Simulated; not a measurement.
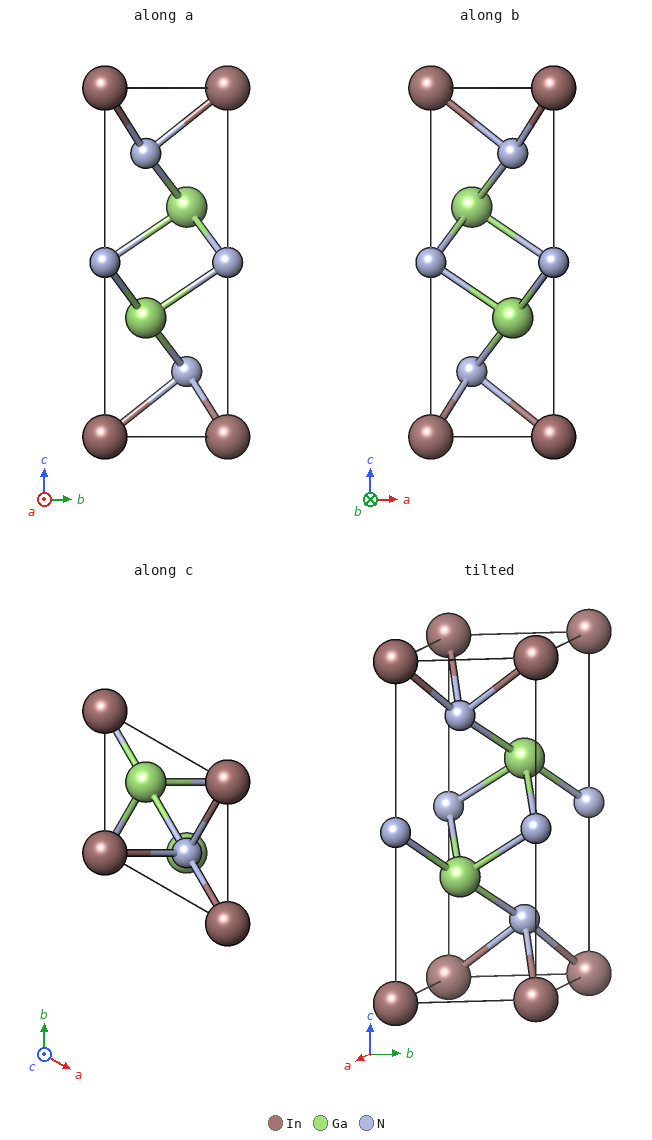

This ball-and-stick model is shown along the a axis, along the b axis, along the c axis and slightly off an axis. The lines enclose the conventional unit cell; boundary atoms appear with their images.

Lattice parameters: a = 3.123 Å, b = 3.123 Å, c = 7.685 Å, α = 90.00°, β = 90.00°, γ = 120.00°. Put a along x and b in the xy plane.

**Reconstruct the structure as a POSCAR file, with free fractional coordinates to two decimals.**

```
In Ga N
1.0
     3.123    0.000    0.000
    -1.561    2.704    0.000
     0.000    0.000    7.685
In Ga N
1 2 3
Direct
  0.00 0.00 0.00
  0.3333 0.6667 0.66
  0.6667 0.3333 0.34
  0.3333 0.6667 0.19
  0.6667 0.3333 0.81
  0.00 0.00 0.50
```

The cell started as a structure type filled with these elements by a generator (whether the compound takes this form wasn't checked). Relaxation method: unnamed code, DFT PBE, scalar-relativistic, plane waves, PAW.

Timing: a run of the PBE cell relaxation behind this (6 atoms in its input) needed 74 s of wall time on one thread of AMD EPYC 7R43 (Zen 3), with a peak memory of 0.53 GiB. The host was shared with other jobs. The program was a development build.
